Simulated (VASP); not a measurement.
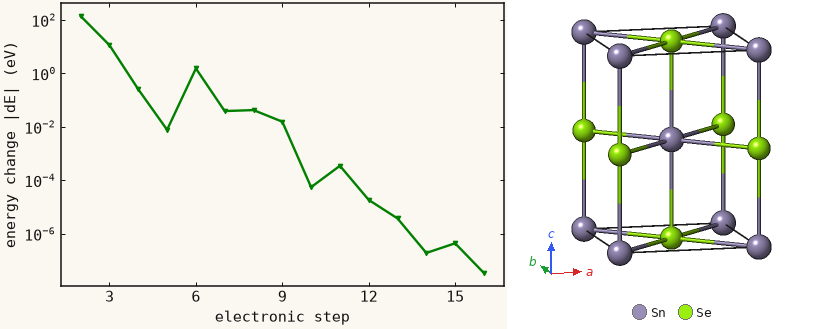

Beside the plot: the structure in its conventional cell.

The plot shows the electronic steps of a calculation: energy change |dE|.

SnSe (2 atoms in the cell), run with VASP.

INCAR
```
ENCUT = 520.000000
SIGMA = 0.020000
EDIFF = 1.00e-07
GGA = PE
PREC = Accurate
IBRION = -1
ISIF = 2
ISMEAR = -1
NBANDS = 17
NSW = 0
LASPH = .TRUE.
LCHARG = .FALSE.
LWAVE = .FALSE.
LREAL = .FALSE.
NELM = 67
```

KPOINTS
```
KPOINTS created by Atomic Simulation Environment
0
Gamma
1 1 1
0 0 0
```

POSCAR
```
Sn Se
 1.0000000000000000
     0.0000000000000000    3.0510475958000001    3.0021131514000001
     3.0510475958000001    0.0000000000000000    3.0021131514000001
     3.0510475958000001    3.0510475958000001    0.0000000000000000
 Sn  Se
   1   1
Cartesian
  0.0000000000000000  0.0000000000000000  0.0000000000000000
  3.0510475958000001  3.0510475958000001  3.0021131513999997
```

Did the calculation converge?

Answer. The run converged; it took 16 steps. The energy change falls unevenly and jumps up by a factor of two or more 3 times on the way down, most sharply at step 6 (by a factor of about 200). The jump at step 6 comes where the charge density, held fixed for the first 5 steps, starts to be updated.

Read the energy change at the first and at the last step drawn.

Answer. It starts near 100 and ends near 3 × 10⁻⁸ eV.

Is anything amiss with this input?

Answer. The input holds a fault (one k point for a small cell). The SCF closed all the same, which doesn't make the results meaningful for the real system.

Time and hardware: the VASP run behind this (2 atoms in its input) took 6.2 s of wall time on one MPI rank of Intel Xeon Platinum 8488C. Command: `mpirun -np 1 vasp_std`. The host was shared, so the time is rough.
